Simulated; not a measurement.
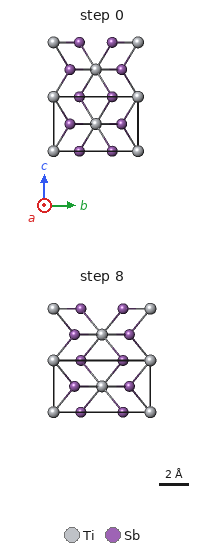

The structure of solid TiSb₂ (built on the rutile_136 type) (coarse preliminary run) before (top) and after (bottom) a relaxation, at one scale.

A ball-and-stick model of the cell of the calculation, repeated 1 × 1 × 2 with one cell outlined, seen along the a axis.

Case: rutile type (P4_2/mnm, No. 136).

Level of theory: DFT PBE, scalar-relativistic, plane waves, PAW.

Input file:
```yaml
crystal:
  lattice:
    - [5.9051559365, 0.0, 0.0]
    - [0.0, 5.9051559365, 0.0]
    - [0.0, 0.0, 3.8035168516]
  atoms:
    - { symbol: Ti, position: [0.0, 0.0, 0.0] }
    - { symbol: Ti, position: [0.5, 0.5, 0.5] }
    - { symbol: Sb, position: [0.306, 0.306, 0.0] }
    - { symbol: Sb, position: [0.194, 0.806, 0.5] }
    - { symbol: Sb, position: [0.694, 0.694, 0.0] }
    - { symbol: Sb, position: [0.806, 0.194, 0.5] }
basis:
  ecutwfc: 420
kpoints:
  mp_grid: { grid: [4, 4, 4] }
hamiltonian:
  xc: pbe
scf:
  occupations: { method: gaussian, width: 0.1 }
  lower_state_search: "off"
output:
  forces: true
  stress: true
  eigenvalues: true
relax:
  adjacent_minimum: "off"
  f_tol: 0.04
  max_steps: 70
  cell: { stress_tol: 0.4 }
```

Launched with:
```bash
dft run input.yaml --threads 1 --pin off --max-ram 2560MiB --backend cpu --events-out ev --progress --plain --runs-dir out
```

> Describe what moved and what it gained.

The largest moves relative to the cell, 0.22 Å, are those of Sb3, Sb4, Sb5 and Sb6. Sb3 goes along [−1 −1 0]. Ti stays in place. Cell: a = b 5.905 → 6.772 Å (+14.7 %), c 3.804 → 3.616 Å (−4.9 %). Volume +25.0 %. Among the contacts that change: Ti1–Sb4 2.498 → 2.756 Å, Ti1–Sb3 2.555 → 2.708 Å. Among the angles between lasting bonds that change: Sb4–Ti1–Sb6 80.9° → 98.0°, Sb4–Ti1–Sb4 99.1° → 82.0°, Ti2–Sb3–Ti2 99.1° → 82.0°. The space group stays P4_2/mnm (No. 136). After 6 accepted moves (8 points after the start) the energy has fallen by 565 meV per atom. The largest force component goes from 1.9 to 0.0066 eV/Å. Pressure: 26.35 GPa at the start and −0.02 GPa at the end. At 2 points the geometry stayed and the basis and grid were re-selected for the new cell (energy shift of 10.0 meV per atom at most each time).

Limits of the set-up: the k-point mesh may be coarse for a cell with partly filled bands.

Timing: the PBE cell relaxation behind this (6 atoms in its input) needed 90 s of wall time on one thread of Arm Neoverse V1, with a peak memory of 0.47 GiB. The host was shared, so the time is rough. The program was a development build.
